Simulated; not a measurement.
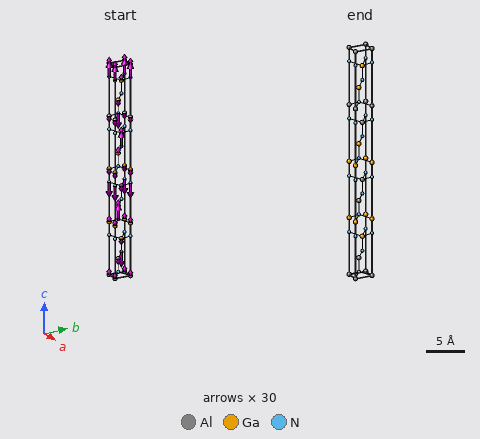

The structure of solid AlGaN$_{2}$ (a generated structure, set up in R3m) before (left) and after (right) a relaxation, at one scale. The purple arrows give the displacements (the part carried along by the change of the cell is left out), 30 times their true length.

Style: ball-and-stick. Shown: the conventional cell (3 times the calculation's cell), slightly off an axis. Lengths and directions refer to the drawn axes.

The calculation used an electronic-structure code, DFT, PBE, plane waves, PAW. (plane-wave cutoff 420 eV; k-point mesh 10 × 10 × 10; occupations fermi dirac; smearing width 0.02 eV; no spin polarisation; cell and atoms relaxed; force threshold 0.005 eV/Å)

> Summarise the run.

The largest move relative to the cell is that of an N atom, 0.073 Å along −c. By element the largest moves are N 0.073 Å, Ga 0.031 Å, Al 0.030 Å. The drawn cell changes as follows: a = b 2.948 → 3.165 Å (+7.3 %), c 28.885 → 31.020 Å (+7.4 %); the volume changes by +23.8 %. Among the contacts that change: Ga–N 1.805 → 1.980 Å, Ga–N 1.805 → 1.950 Å, Al–N 1.805 → 1.928 Å, Al–N 1.805 → 1.898 Å. The space group stays R3m (No. 160). Over 7 accepted moves (9 points after the start) the energy falls by 354 meV per atom. The largest force component goes from 1.6 to 0.0019 eV/Å. The pressure goes from 61.19 to 0.01 GPa. The SCF was repeated twice at an unchanged geometry on a basis and grid sized afresh for the cell, which shifted the energy by 17.8 meV per atom at most.

Time and hardware: the PBE relaxation behind this (8 atoms in its input) needed 40 s of wall time on 4 threads of AMD EPYC 9R14 (Zen 4), with a peak memory of 0.65 GiB. Launch command: `dft run input.yaml --threads 4 --pin off --max-ram 6451MiB --backend cpu --events-out ev --progress --plain --runs-dir out`. The host was shared with other jobs. The program was a development build.
